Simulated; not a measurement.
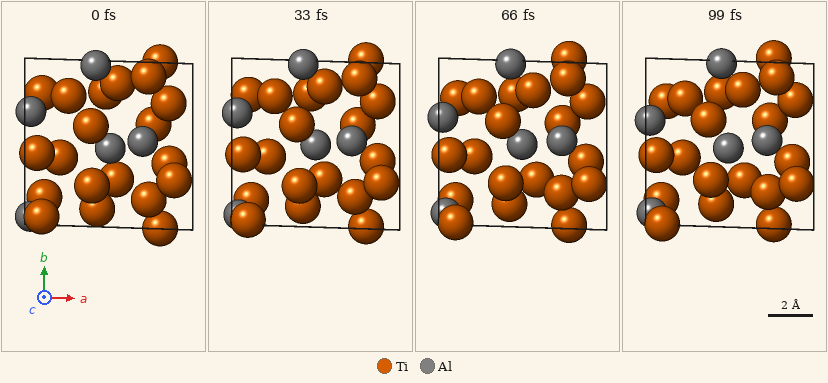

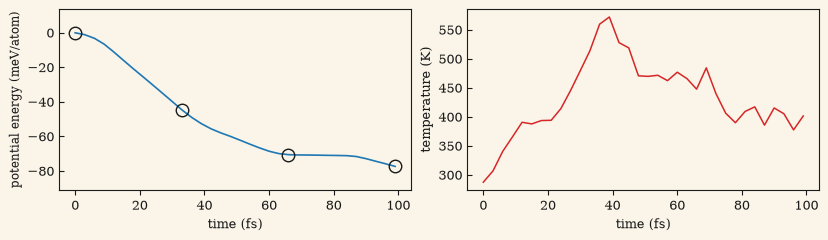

A Born-Oppenheimer molecular dynamics run of an amorphous cell of composition Ti$_{19}$Al$_{5}$ (24 atoms in the cell), 99 fs long. It starts from the last geometry of an earlier run, with fresh velocities. Frames and the history of the run. A spheres-only model of the simulation cell, seen along the c axis.

Computed with DFT PBE, scalar-relativistic, plane waves, PAW. Run with plane-wave cutoff 420 eV; k-point mesh 1 × 1 × 1; Fermi-Dirac smearing 0.05 eV; volume 1.05 times that of the reference cell; set temperature 300 K; time step 3 fs.

**What happens in this trajectory?**

The mean temperature in the second half is 431 K (standard deviation 35 K). That is above the set 300 K, because the structure releases potential energy faster than the thermostat removes it. The temperature is still falling (504 K in the second quarter, 400 K in the last), so the run isn't equilibrated. The potential energy still changes at the end, so equilibrium isn't shown. The potential energy in the second half lies on average 70.5 meV per atom below the first frame. The mean pressure there is −3.7 GPa. In the second half of the run the atoms are, in the root-mean-square, this far from where they began (common drift taken out): Ti 0.29 Å, Al 0.23 Å. The run lasts only 99 fs, too short to tell vibration from diffusion.

Limits of the set-up: the k-point mesh may be coarse for a cell with partly filled bands; the periodic images lie only 7.4 Å apart, so the values are limited by the cell's size.

Cost: 4.3 min on 2 threads of Intel(R) Xeon(R) Processor @ 2.50GHz (Skylake/Cascade Lake), with other jobs on the host, peak memory 0.71 GiB.
